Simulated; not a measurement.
**Rh: geometry relaxation (part 2 of 2)**

Continued. System: Rh (I4₁/amd, 2 atoms in the cell). Method: DFT, PBE, PAW with the program's default frozen-core files, scalar-relativistic, no spin polarisation; cutoff 420 eV, 18×18×18 k-mesh, Fermi–Dirac smearing of 0.08 eV. Its volume is 0.65 times that of the source entry. It belongs to a series of runs on one base structure; here: shape and atoms relaxed at 0.65 of the volume.

Geometry of the input (Å; fractional positions):
```
-2.0741  2.0741  1.1799
2.0741  -2.0741  1.1799
2.0741  2.0741  -1.1799
Rh -0.3750  -0.1250  -0.2500
Rh 0.3750  0.1250  0.2500
```

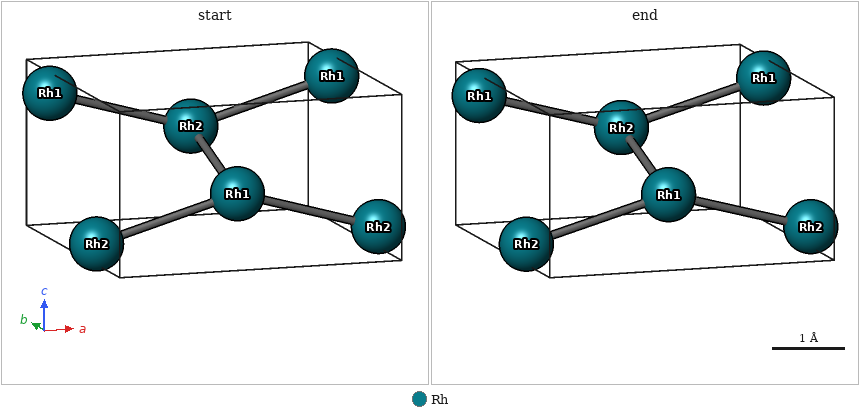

**Figure 1.** Before (left) and after (right) the relaxation, at one scale (ball-and-stick view of the cell 2 times as large as that of the calculation, set on its symmetry axes, seen slightly off an axis). The energy falls by 42.3 meV per cell of the calculation in 3 geometry steps. All forces vanish by symmetry, so only the cell relaxes. The pressure goes from 253.57 to 251.92 GPa. The atoms keep their places relative to the cell (all moves are under 0.005 Å). The drawn cell changes at constant volume: a = b 4.148 → 4.186 Å (+0.9 %), c 2.360 → 2.317 Å (−1.8 %). Among the contacts that change: Rh1–Rh1 2.360 → 2.317 Å, Rh1–Rh2 2.156 → 2.172 Å. The space group stays I4_1/amd (No. 141). A last SCF at the same geometry on a re-selected plane-wave basis shifts the energy by next to nothing (0.0 meV per cell of the calculation). (Atoms are counted from 1 in the order of the input.)

```
basis re-selected at this cell: Δ(F+E_penalty+E_count) = -2.421e-5 eV, ΔP = -0.004 GPa vs the last step (what re-selecting the basis moved, of the pressure what is left beyond the Pulay correction that the steps carried, after the strain that the cell walked since its last selection, with what the two solves' SCF thresholds leave and, on support functions, any second-order correction that the steps lacked; it is no measure of the basis error at this ecutwfc). This SCF's stress stands 1.79e-2 GPa from its target on what of the cell is left free (relax.cell.stress_tol is 2.70e-1 GPa) and its largest allowed force component is 6.94e-18 eV/Å (relax.f_tol is 5.00e-3 eV/Å): within both
SCF converged after 8 iterations
Free energy (F): -12799.049949 eV
Harris-Foulkes:  -12799.049949 eV  (|F-HF|=0.00e0)
Internal energy: -12799.013311 eV  (E = F + TS)
E sigma→0 (E₀):  -12799.031630 eV
Entropy (-TS):   -0.036638 eV (-18.319 meV/atom)
Fermi energy:    32.573599 eV
--- Per-component energies (eV) ---
  E_band       = 128.915511
  E_kinetic    = 1187.326931
  E_local      = -2504.164384  (includes V_loc(G=0)·N_el)
  E_nonlocal   = 723.259614
  E_hartree    = 923.421955
  E_xc         = -454.716767
  E_vxc        = -572.088777  (∫ρ·V_xc dr)
  E_paw        = -7181.043056  (= ΣΔE_a)
  E_vpaw       = -552.263561  (= ΣTr[D̂ρ^β])
  E_aug_tail   = 0.001777  (compensation charges beyond the density's cutoff)
  E_ewald      = -5493.099381
  E_smearing   = -0.036638  (= −TS)
  E_closure    = 0.000000  (closes the sum)
  Σ components = -12799.049949   (vs F -12799.049949, Δ=0.00e0)
--- Forces (eV/Å), atoms counted from 1 ---
  atom   1  Rh     0.00000000    -0.00000000     0.00000000
  atom   2  Rh    -0.00000000     0.00000000     0.00000000
  max |Σ_I F_I| component: 1.39e-17 eV/Å
--- Stress (GPa, compression-positive) ---
      251.929448       0.000000       0.000000
        0.000000     251.929448       0.000000
        0.000000       0.000000     251.902612
  P = ⅓ Tr σ = 251.9205 GPa (2519.205 kbar)
--- Band table (eV; the first three rows and the last of 480) ---
  k-point 0: bands = ["-47.6388", "-46.6808", "-16.3756", "-16.3756", "-14.2537", "-14.2191", "-14.0740", "-14.0740", "21.9377", "22.5251", "23.9767", "25.3661", "25.9768", "30.8053", "30.8053", "30.8967", "30.8967", "34.4812", "36.3984", "41.1027", "41.1027"]
  k-point 1: bands = ["-47.6316", "-46.6881", "-16.3621", "-16.3620", "-14.2859", "-14.2171", "-14.0961", "-14.0608", "22.0045", "22.6001", "24.0228", "25.3349", "25.9436", "30.8122", "30.8563", "30.9374", "30.9477", "34.3991", "36.0813", "40.8821", "41.4629"]
  k-point 2: bands = ["-47.6102", "-46.7099", "-16.3215", "-16.3213", "-14.3648", "-14.2112", "-14.1612", "-14.0381", "22.2025", "22.8187", "24.1610", "25.2488", "25.8561", "30.8235", "30.9992", "31.0558", "31.0862", "34.1611", "35.3414", "40.2552", "42.3349"]
  k-point 479: bands = ["-47.1491", "-47.1491", "-16.8307", "-16.8307", "-14.2523", "-14.2523", "-13.7852", "-13.7852", "24.6666", "24.6666", "26.1590", "26.1590", "30.0550", "30.0550", "31.1008", "31.1008", "31.5590", "31.5590", "32.5062", "32.5062", "44.1001"]
--- Relaxed structure (4 steps of the walk, 4 accepted, 1 SCFs on fresh bases) ---
  F+E_penalty+E_count = -12799.04994898 eV   max|allowed force component| = 6.939e-18 eV/Å   (the final SCF, on the basis selected at the relaxed cell)
  cell:  # Å, volume = 20.3031 Å³
    - [-2.093205843348111, 2.093205843348111, 1.15845552629297]
    - [2.093205843348111, -2.093205843348111, 1.15845552629297]
    - [2.093205843348111, 2.093205843348111, -1.15845552629297]
  atoms:
    - { symbol: Rh, position: [-0.37499999999999994, -0.12500000000000003, -0.24999999999999997] }
    - { symbol: Rh, position: [0.37499999999999994, 0.12500000000000003, 0.24999999999999997] }
```

File rho_z.tsv:
```
# z_ang	rho[e/angstrom^3]
# format = dft-planar-average/11
# lattice	-2.093205843	2.093205843	1.158455526
# lattice	2.093205843	-2.093205843	1.158455526
# lattice	2.093205843	2.093205843	-1.158455526
# sites	2
# site	45	-0.000000000	-1.046602922	-0.289613882
# site	45	0.000000000	1.046602922	0.289613882
0.000000	9.481006e-1
0.132452	1.049402e0
0.264904	1.317436e0
0.397355	1.673722e0
0.529807	2.031836e0
0.662259	2.300728e0
0.794711	2.401062e0
0.927162	2.300728e0
1.059614	2.031836e0
1.192066	1.673722e0
1.324518	1.317436e0
1.456970	1.049402e0
1.589421	9.481006e-1
1.721873	1.049402e0
1.854325	1.317436e0
1.986777	1.673722e0
2.119228	2.031836e0
2.251680	2.300728e0
2.384132	2.401062e0
2.516584	2.300728e0
2.649036	2.031836e0
2.781487	1.673722e0
2.913939	1.317436e0
3.046391	1.049402e0
```

File v_z.tsv:
```
# z_ang	v_es[eV]	v_tot[eV]
# format = dft-planar-average/11
# xc	pbe
# density_cutoff_ev	1680
# datasets	Rh=:simpson_from_first_knot:soft
# lattice	-2.093205843	2.093205843	1.158455526
# lattice	2.093205843	-2.093205843	1.158455526
# lattice	2.093205843	2.093205843	-1.158455526
# sites	2
# site	45	-0.000000000	-1.046602922	-0.289613882
# site	45	0.000000000	1.046602922	0.289613882
0.000000	1.833499e1	3.725028e0
0.132452	1.742736e1	2.676311e0
0.264904	1.504454e1	-9.600123e-2
0.397355	1.210198e1	-3.564704e0
0.529807	9.536148e0	-6.630413e0
0.662259	7.846000e0	-8.661121e0
0.794711	7.259439e0	-9.366104e0
0.927162	7.846000e0	-8.661121e0
1.059614	9.536148e0	-6.630413e0
1.192066	1.210198e1	-3.564704e0
1.324518	1.504454e1	-9.600123e-2
1.456970	1.742736e1	2.676311e0
1.589421	1.833499e1	3.725028e0
1.721873	1.742736e1	2.676311e0
1.854325	1.504454e1	-9.600123e-2
1.986777	1.210198e1	-3.564704e0
2.119228	9.536148e0	-6.630413e0
2.251680	7.846000e0	-8.661121e0
2.384132	7.259439e0	-9.366104e0
2.516584	7.846000e0	-8.661121e0
2.649036	9.536148e0	-6.630413e0
2.781487	1.210198e1	-3.564704e0
2.913939	1.504454e1	-9.600123e-2
3.046391	1.742736e1	2.676311e0
```

Trajectory as extended XYZ (Å, eV, eV/Å), 5 frames, from step=1 to step=5:
```
2
Lattice="-2.0741 2.0741 1.1799 2.0741 -2.0741 1.1799 2.0741 2.0741 -1.1799" Properties=species:S:1:pos:R:3:forces:R:3 step=1 energy=-12799.00759 pressure_GPa=253.57
Rh    0.0000   -1.0371   -0.2950    0.0000   0.0000   0.0000
Rh    0.0000    1.0371    0.2950    0.0000   0.0000   0.0000
2
Lattice="-2.0990 2.0990 1.1521 2.0990 -2.0990 1.1521 2.0990 2.0990 -1.1521" Properties=species:S:1:pos:R:3:forces:R:3 step=2 energy=-12799.04598 pressure_GPa=251.72
Rh    0.0000   -1.0495   -0.2880    0.0000   0.0000   0.0000
Rh    0.0000    1.0495    0.2880    0.0000   0.0000   0.0000
2
Lattice="-2.0930 2.0930 1.1587 2.0930 -2.0930 1.1587 2.0930 2.0930 -1.1587" Properties=species:S:1:pos:R:3:forces:R:3 step=3 energy=-12799.04992 pressure_GPa=251.93
Rh    0.0000   -1.0465   -0.2897    0.0000   0.0000   0.0000
Rh    0.0000    1.0465    0.2897    0.0000   0.0000   0.0000
2
Lattice="-2.0932 2.0932 1.1585 2.0932 -2.0932 1.1585 2.0932 2.0932 -1.1585" Properties=species:S:1:pos:R:3:forces:R:3 step=4 energy=-12799.04992 pressure_GPa=251.92
Rh    0.0000   -1.0466   -0.2896    0.0000   0.0000   0.0000
Rh    0.0000    1.0466    0.2896    0.0000   0.0000   0.0000
2
Lattice="-2.0932 2.0932 1.1585 2.0932 -2.0932 1.1585 2.0932 2.0932 -1.1585" Properties=species:S:1:pos:R:3:forces:R:3 step=5 energy=-12799.04995 pressure_GPa=251.92
Rh    0.0000   -1.0466   -0.2896    0.0000   0.0000   0.0000
Rh    0.0000    1.0466    0.2896    0.0000   0.0000   0.0000
```

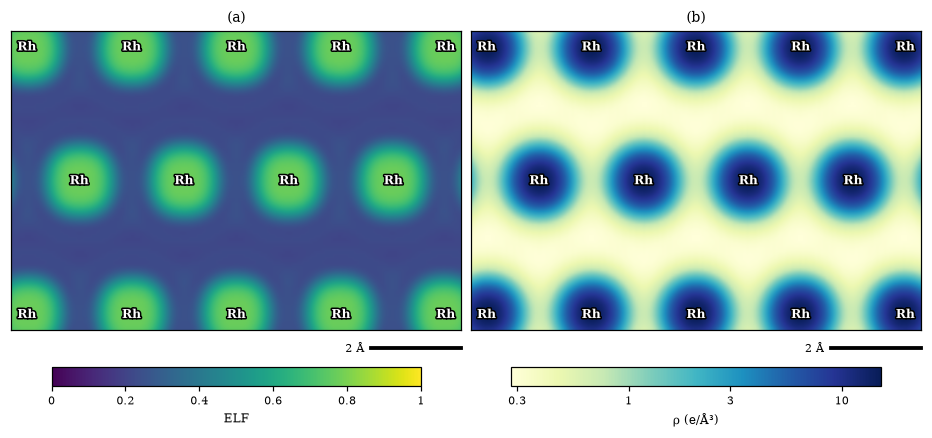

**Figure 2.** (a) ELF; (b) valence pseudo-density on the (110) plane of the conventional cell. Atoms in the plane: Rh. Rh–Rh (2.32 Å): ρ at the midpoint is about 0.73 e/Å³; the ELF is about 0.25 at the midpoint (no localised pair between them). Away from the nuclei the density in this plane falls to 0.28 e/Å³ at its lowest. The strong features right at Rh lie inside the PAW spheres (semicore, d or f shells) and say nothing about bonding. In a PAW calculation such maps are meaningful between the atoms, not at the nuclei.

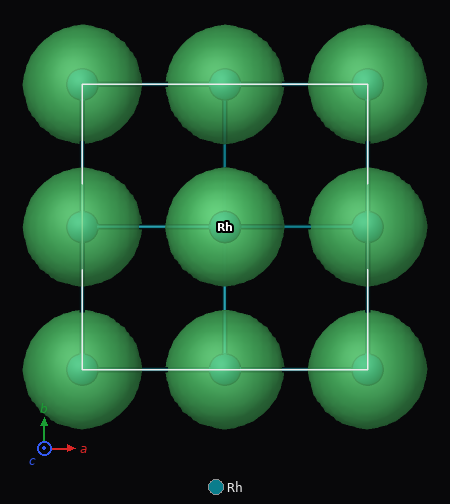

**Figure 3.** Isosurface of the valence charge density (pseudo) at 1.5 e/Å³ (green), seen along the c axis. Sticks mark near contacts. The outline is the cell set on symmetry axes. At this value the density breaks into separate islands; it holds about 75 % of the electrons treated as valence (semicore included). It is pinched off along the Rh–Rh (2.17 Å) and Rh–Rh (2.32 Å) contacts. On the grid the lowest density along these lines, outside the cores, is 0.99 e/Å³ (Rh–Rh, 2.17 Å) and 0.73 e/Å³ (Rh–Rh, 2.32 Å).

Results in brief:

| quantity | value |
| --- | --- |
| outcome | converged |
| space group (tolerance 0.01 Å) | I4₁/amd (141) |
| electrons treated | 34 |
| free energy | −12799.0499 eV |
| Fermi energy | 32.574 eV |
| pressure | 251.92 GPa |
| final volume | 20.30 Å³ |
| largest force (length of the vector) at the end | under 0.001 eV/Å |
| final cell | a = 3.179 Å, b = 3.179 Å, c = 3.179 Å, α = 97.63°, β = 97.63°, γ = 137.26° |
| wall time | 54 s |
| peak memory | 0.46 GiB |

Notes:

The cell is under a pressure of 252 GPa at this level, so it is not at its volume of zero pressure.

Hardware: one thread of Arm Neoverse V1. The host was shared, and the program was a development build.
